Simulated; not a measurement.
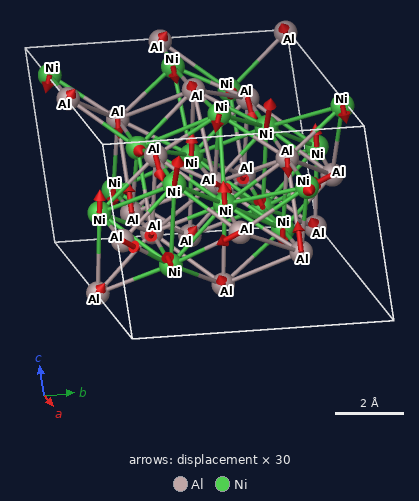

This is a relaxation of a crystal of AlNi (a generated structure, set up in Cm) (coarse preliminary run). The starting structure is drawn; red arrows show the displacements (the part carried along by the change of the cell is left out), magnified 30 times.

The picture is a ball-and-stick view of the conventional cell (2 times the calculation's cell), seen from a free direction. Lengths and directions refer to the drawn axes.

Case: Al and Ni exchanged on 1 pairs of sites drawn at random in a supercell of the crystal, relaxed further on a centred mesh.

These are results of DFT PBE, scalar-relativistic, plane waves, PAW, not measurements. (plane-wave cutoff 420 eV; k-point mesh 4 × 4 × 4; occupations gaussian; smearing width 0.1 eV; no spin polarisation; cell and atoms relaxed; force threshold 0.04 eV/Å; at most 25 steps)

Describe the change and its energy.

The energy falls by 2.7 meV per atom in 3 accepted moves (5 points after the start). Largest force component: 0.11 eV/Å at the start, 0.0071 eV/Å at the end. Pressure: −0.14 GPa at the start and −0.02 GPa at the end. The line search rejected the trial step at point 2 of the run, counted from 0. At 1 point the geometry stayed and the basis and grid were re-selected for the new cell (energy shift of less than 0.05 meV per atom at most each time). A Ni atom moves most relative to the cell: 0.042 Å along [2 0 3]. By element the largest moves are Ni 0.042 Å, Al 0.035 Å. The drawn cell changes at constant volume: a 10.037 → 10.079 Å (+0.4 %), b 8.021 → 7.897 Å (−1.5 %), c 6.240 → 6.393 Å (+2.5 %), β 128.0° → 128.9°. Near-neighbour distances that change, for instance: Al–Ni 2.812 → 2.935 Å, Al–Al 2.916 → 3.001 Å, Ni–Ni 2.873 → 2.809 Å, Ni–Ni 3.004 → 2.946 Å. The space group stays Cm (No. 8). Cost: 2.2 min on 4 threads of Arm Neoverse V2, on a shared host, peak memory 1.1 GiB.

Limits of the set-up: an element that often carries a moment was run without spin polarisation.
